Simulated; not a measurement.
SrMg$_{2}$P$_{2}$

```
CELL_PARAMETERS angstrom
4.44755 0.00000 0.00000
-2.22377 3.85169 0.00000
0.00000 0.00000 7.40943
ATOMIC_POSITIONS crystal
Mg 0.33333 0.66667 0.62860
Mg 0.66667 0.33333 0.37140
P 0.33333 0.66667 0.25710
P 0.66667 0.33333 0.74290
Sr 0.00000 0.00000 0.00000
```

Space group P-3m1; built by placing these elements on a known structure type; not relaxed (largest force 0.5 eV/Å); computed pressure about −4 GPa in this cell.

Level of theory: DFT, PAW plane waves, PBE.

Core electrons are frozen (PAW), and the valence fields are smoothed inside the atomic spheres.

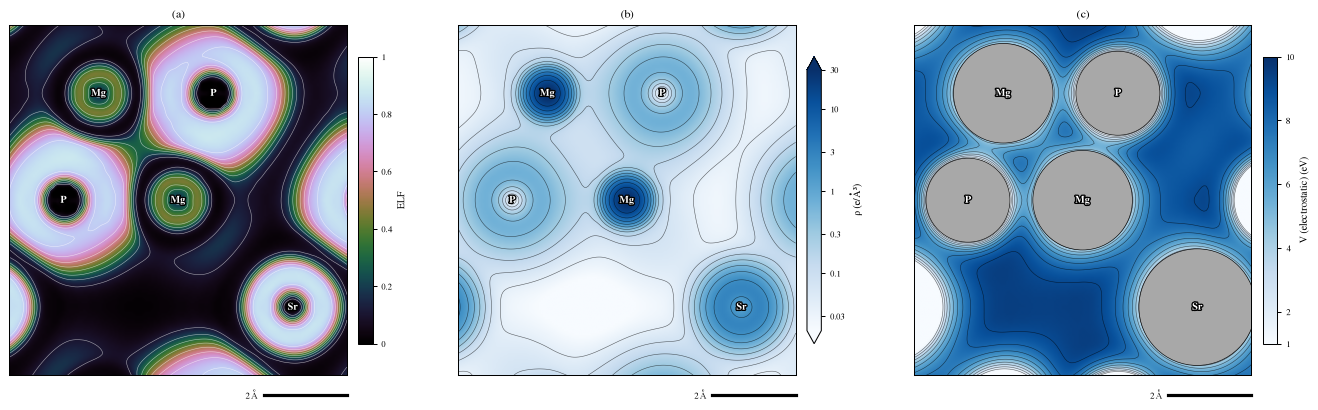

Figure 1. (a) ELF; (b) valence electron density; (c) electrostatic potential (local pseudopotential plus Hartree) felt by an electron on the (110) plane of the conventional cell. Grey discs cover the atomic cores in the potential map.

> Interpret the plot.

- The plane passes through Mg, P and Sr nuclei.
- Mg–P (2.70 Å): ρ at the midpoint is about 0.26 e/Å³; the ELF peaks at about 0.85 in the valence shell of P, 1.0 Å from its nucleus, and is about 0.80 at the midpoint.
- Mg–P (2.75 Å): the density is about 0.24 e/Å³ at the midpoint; the ELF peaks at about 0.85 in the valence shell of P, 1.0 Å from its nucleus, and is about 0.75 at the midpoint.
- Between the atoms the lowest density in this plane is 0.01 e/Å³.
- The features right at Sr lie inside the PAW spheres, where the map follows smoothed inner orbitals and isn't to be read closely.
- Outside the cores the potential energy rises away from the atoms and is highest about 2.6 Å from the nearest atoms; its zero is arbitrary.

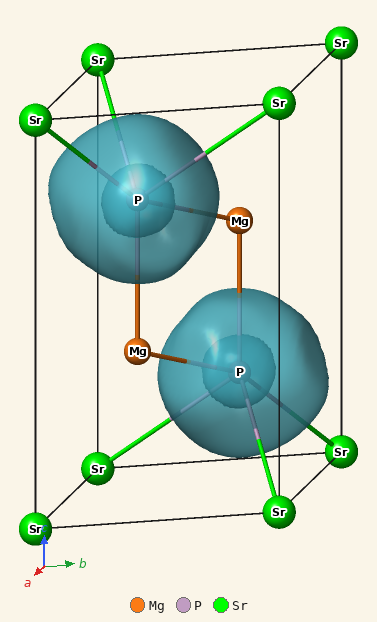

Figure 2. Isosurface of the ELF at 0.7 (cyan), seen slightly off an axis. Core shells and regions of very low density are left out. Sticks mark near contacts.

> Where are the electrons localised?

The ELF exceeds this value in two regions wrapped around P (the valence shell of each), counted in one cell of 5 atoms. Regions shared between cells count once.


 Sr–P (3.20 Å): the ELF peaks at about 0.85 in the valence shell of P, 0.9 Å from its nucleus, and drops to about 0.10 between the two atoms: no shared electron pair shows on this line.

> Metal or insulator at this level of theory?

It is gapped, with a Kohn–Sham gap of 1.6 eV on the k-point mesh, an upper bound to the gap of this method.

> What Bader charges does the calculation give?

Electrons move from Mg and Sr towards P. Bader charges: Mg +1.53, P −2.24 and Sr +1.42 e.

Run time: the run behind this (5 atoms in its input) took 48 s (wall time) on one thread (processor not recorded). Command: `dft run input.yaml --threads 1 --pin off --max-ram 2560MiB --backend cpu --events-out ev --progress --plain --runs-dir out`. The program was a development build.
